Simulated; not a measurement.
# AlH$_{3}$: what the fields show

Input

```
crystal:
  lattice:
    - [6.5808012479, 0.0, 0.0]
    - [-3.2904006239, 5.699141058, 0.0]
    - [0.0, 0.0, 3.4297633816]
  atoms:
    - { symbol: Al, position: [0.5, 0.0, 0.0] }
    - { symbol: Al, position: [0.5, 0.5, 0.0] }
    - { symbol: Al, position: [0.0, 0.5, 0.0] }
    - { symbol: H, position: [0.5, 0.0, 0.5] }
    - { symbol: H, position: [0.5870916709, 0.7935458355, 0.0] }
    - { symbol: H, position: [0.4129083291, 0.2064541645, 0.0] }
    - { symbol: H, position: [0.2064541645, 0.7935458355, 0.0] }
    - { symbol: H, position: [0.7935458355, 0.2064541645, 0.0] }
    - { symbol: H, position: [0.5, 0.5, 0.5] }
    - { symbol: H, position: [0.2064541645, 0.4129083291, 0.0] }
    - { symbol: H, position: [0.7935458355, 0.5870916709, 0.0] }
    - { symbol: H, position: [0.0, 0.5, 0.5] }
basis:
  ecutwfc: 420
kpoints:
  mp_grid: { grid: [6, 6, 8] }
  band_path:
    path:
      - [[0.0, 0.0, 0.0], [0.5, 0.0, 0.0], [0.33333333, 0.33333333, 0.0], [0.0, 0.0, 0.0], [0.0, 0.0, 0.5], [0.5, 0.0, 0.5], [0.33333333, 0.33333333, 0.5], [0.0, 0.0, 0.5]]
      - [[0.5, 0.0, 0.5], [0.5, 0.0, 0.0]]
      - [[0.33333333, 0.33333333, 0.5], [0.33333333, 0.33333333, 0.0]]
    npoints: 10
hamiltonian:
  xc: pbe
scf:
  occupations: { method: gaussian, width: 0.02 }
  n_extra_bands: 30
output:
  forces: true
  stress: true
  eigenvalues: true
  populations: true
  dos: { projected: true, de: 0.02, nscf_kmesh: { grid: [9, 9, 12] } }
  bader: false
  write_density: true
  write_potential: true
  elf: true
  volumetric_format: npy
```

Run with:

```sh
dft run input.yaml --threads 1 --pin off --max-ram 2048MiB --backend cpu --events-out ev --progress --plain --runs-dir out
```

Below, planes, directions and counts refer to the conventional cell (a = 6.58 Å, b = 6.58 Å, c = 3.43 Å, α = 90.00°, β = 90.00°, γ = 120.00°).

Space group P6/mmm; a structure generated by program, which may or may not match a known phase.

The calculation used DFT PBE, scalar-relativistic, plane waves, PAW.

Core electrons are frozen (PAW), and the valence fields are smoothed inside the atomic spheres.

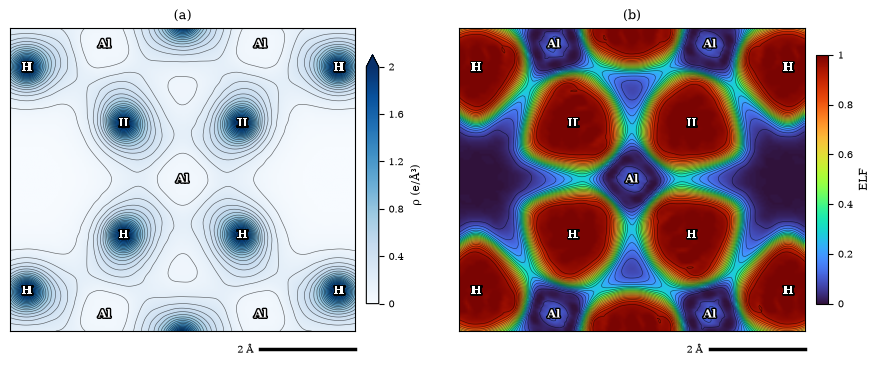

Figure 1. (a) valence pseudo-density; (b) ELF on the (001) plane of the conventional cell.

Read the bonding off the picture.

The plane passes through Al and H nuclei.
Al–H (1.72 Å): the density is about 0.32 e/Å³ at the midpoint; the ELF climbs to about 1 towards the hydrogen.
The density dies away to nearly zero in the voids.

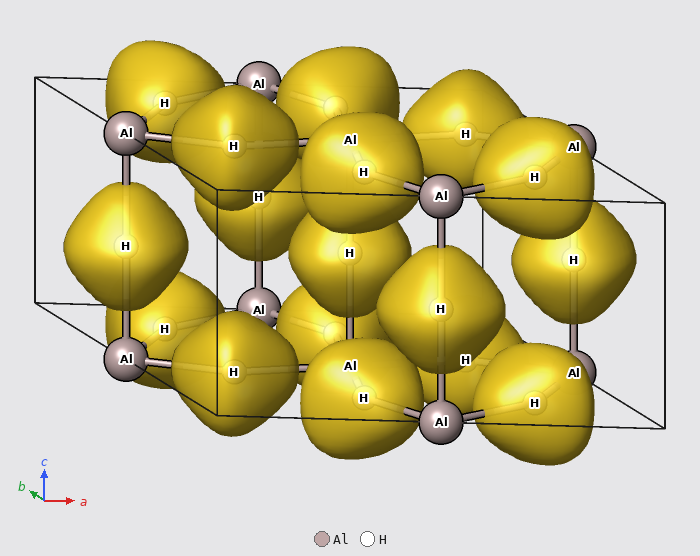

Figure 2. Isosurface of the ELF at 0.75 (yellow), seen slightly off an axis. Only the valence region is drawn (cores and ρ < 0.01 e/Å³ removed). Sticks mark near contacts.

Identify the bonds, lone pairs and shells in this picture.

The ELF exceeds this value in nine regions around hydrogen nuclei, counted in one cell of 12 atoms. Any copies at cell faces, edges or corners count once.


Al–H (1.71 Å): the ELF climbs to about 1 towards the hydrogen.

Metal or insulator at this level of theory?

It is gapped, with a Kohn–Sham gap of 2.2 eV at the computed k-points (the band edges may lie off the mesh, which would make the gap smaller).

The PBE single point behind this (12 atoms in its input) took 27 s of wall time on one thread of Arm Neoverse V2, with a peak memory of 0.49 GiB. The host was shared, so the time is rough. The program was a development build.
